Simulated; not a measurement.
Fe5Co3

```
CELL_PARAMETERS angstrom
0.00088 -5.68063 -0.00227
0.00174 0.00227 5.69041
-5.71247 0.00088 -0.00174
ATOMIC_POSITIONS crystal
Fe 0.00161 0.99886 0.00340
Fe 0.00021 0.99923 0.49890
Co 0.50059 0.00029 0.99837
Fe 0.00057 0.50023 0.00268
Fe 0.74943 0.25077 0.74937
Fe 0.49898 0.99845 0.49616
Co 0.00045 0.49980 0.50017
Fe 0.74826 0.25121 0.25086
Fe 0.49880 0.50126 0.00447
Fe 0.25104 0.25138 0.74811
Fe 0.74884 0.74913 0.74844
Co 0.50074 0.49913 0.50193
Co 0.24946 0.24975 0.24914
Co 0.75014 0.75083 0.24891
Fe 0.25040 0.74952 0.74904
Co 0.25048 0.75016 0.25004
```

Space group P1; a generated structure, not necessarily the stable one; spin-polarised.

Computed with an electronic-structure code, DFT PBE, scalar-relativistic, plane waves, PAW.

The density is the valence pseudo-density of a PAW calculation; it isn't the true density close to the nuclei.

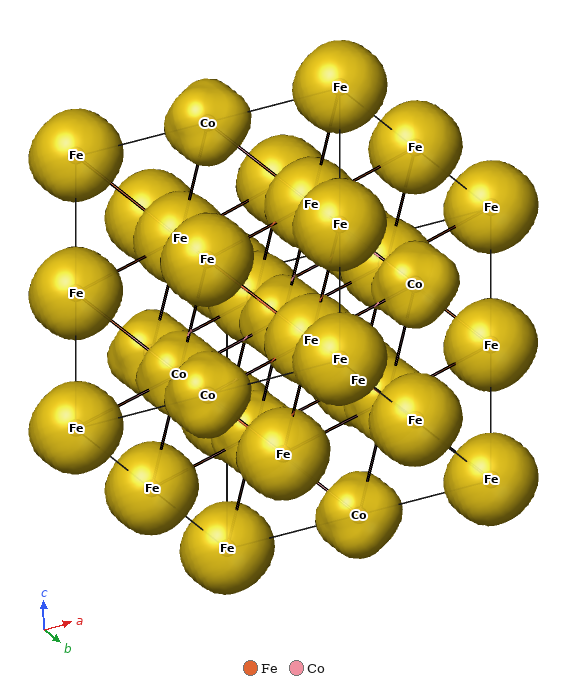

Figure 1. Isosurface of the magnetisation density (up minus down) at +0.15 e/Å³ (yellow), seen at an oblique angle. Sticks mark near contacts.

> Which atoms carry the moments, and with what signs?

The largest spin moments sit on Fe: +2.6 μB (×10); Co: +1.9 μB (×6) in one cell of 16 atoms: parallel moments (a ferromagnetic arrangement) in this solution. The cell of the calculation (16 atoms) carries 36.6 μB of net spin moment.

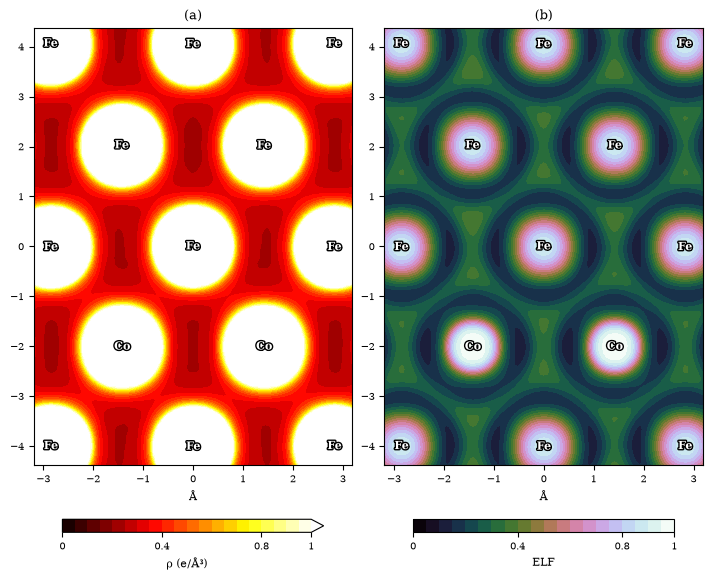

Figure 2. (a) valence pseudo-density; (b) ELF on the (011̄) plane of the conventional cell.

> Read the bonding off the picture.

- The plane passes through Fe and Co nuclei.
- Fe–Co (2.44 Å): the density is about 0.36 e/Å³ at the midpoint; the ELF is about 0.25 at the midpoint: no localised pair shows between them.
- Fe–Fe (2.48 Å): ρ is about 0.34 e/Å³ halfway; the ELF is about 0.25 at the midpoint (no localised pair shows between them).
- Between the atoms the lowest density in this plane is 0.22 e/Å³.
- The features right at Fe and Co lie inside the PAW spheres, where the map follows smoothed inner orbitals and isn't to be read closely.

> Metal or insulator at this level of theory?

It is metallic or semimetallic at this level of theory: no gap opens.

Cost: the PBE cell relaxation behind this (16 atoms in its input) took 13 min of wall time on 8 threads of Intel Xeon 6975P-C (Granite Rapids), with a peak memory of 5.6 GiB. Command: `dft run input.yaml --threads 8 --pin off --max-ram 22528MiB --backend cpu --events-out ev --progress --plain --runs-dir out`. The host was shared with other jobs. The program was a development build.
